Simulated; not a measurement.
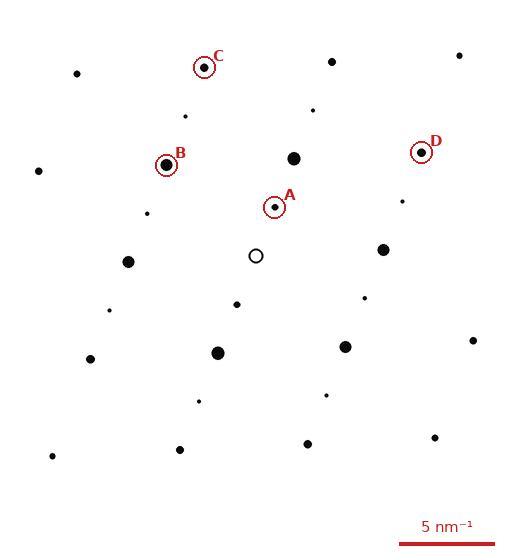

Simulated selected-area electron diffraction pattern (200 kV, kinematic approximation, thin crystal, B = 1 Å² for all atoms). The zone axis points towards the electron source and the pattern is seen from the source side.

Crystal: LaSb, space group F-43m (No. 216), a = 7.276 Å. Structure: the end point of a relaxation with DFT r2SCAN, scalar-relativistic, plane waves, PAW; the starting structure was generated, so it need not be a known form of this composition.

```
atom  site  symmetry       x       y       z
  La    4a      -43m  0.0000  0.0000  0.0000
  Sb    4d      -43m  0.2500  0.2500  0.7500
```

Spot A is indexed 0 0 -2 and spot B -2 4 -2.

Give hkl for C, D.

C = 2A + B = -2 4 -6 (d = 0.972 Å). D = 4A − B = 2 -4 -6 (d = 0.972 Å).

Which zone axis is this?

The cross product of A and B is parallel to [210]; every spot obeys hu + kv + lw = 0.

What are the spacings of A and B and the angle between them?

d(A) = 3.638 Å, d(B) = 1.485 Å, and the angle is 65.9°.

Timing: a run of the r2SCAN elastic-constant calculation behind this (2 atoms in its input) took 26 s of wall time on 2 threads (processor not recorded). The program was a development build.
